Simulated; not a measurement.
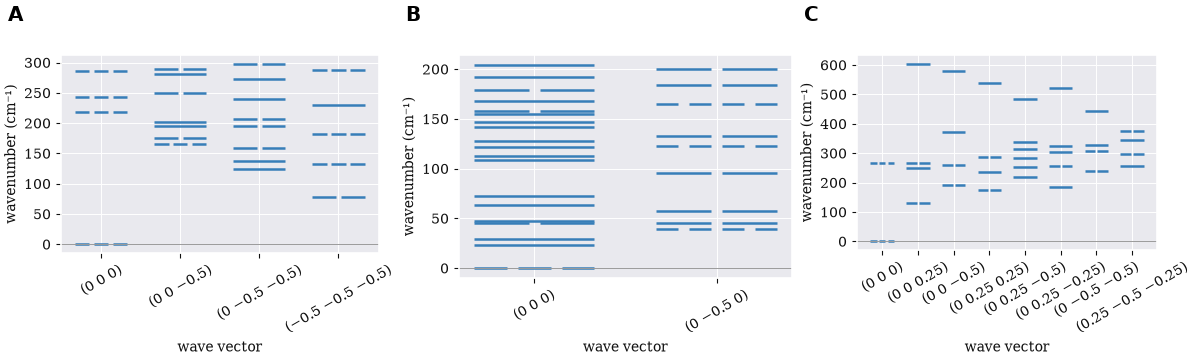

Each panel shows the phonon frequencies at several wave vectors (in fractions of the reciprocal vectors of the given cell) for one of these solids: CdSe, Pnma (No. 62), 34.4 Å³/atom; LiF, Fm-3m (No. 225), 8.4 Å³/atom; Ti₃Al, Pm-3m (No. 221), 16.7 Å³/atom.

Method: harmonic phonon frequencies at the irreducible points of a q mesh with atoms at rest in the given cell, q in fractions of the reciprocal cell vectors, no long-range term at q = 0, imaginary frequencies are negative, the first points where there are many; plane waves with PAW datasets. Level: PBE, no spin polarisation.

Match the panels to the solids.

A is Ti₃Al (modes from 0.0 to 297.2 cm⁻¹); B is CdSe (modes from 0.0 to 203.8 cm⁻¹); C is LiF (modes from 0.0 to 603.1 cm⁻¹).

For CdSe, limits of the calculation: response not fully shown to be converged on the k mesh; vibrations at or below zero.

For Ti₃Al, limits of the calculation: metal sensitive to the k mesh.

Cost: 3 timed runs behind this (PBE phonon) needed 32 s to 13 min of wall time each, on 1 to 4 threads of various Arm Neoverse and Intel Xeon processors. The hosts were shared, so the times are rough. The program was a development build.
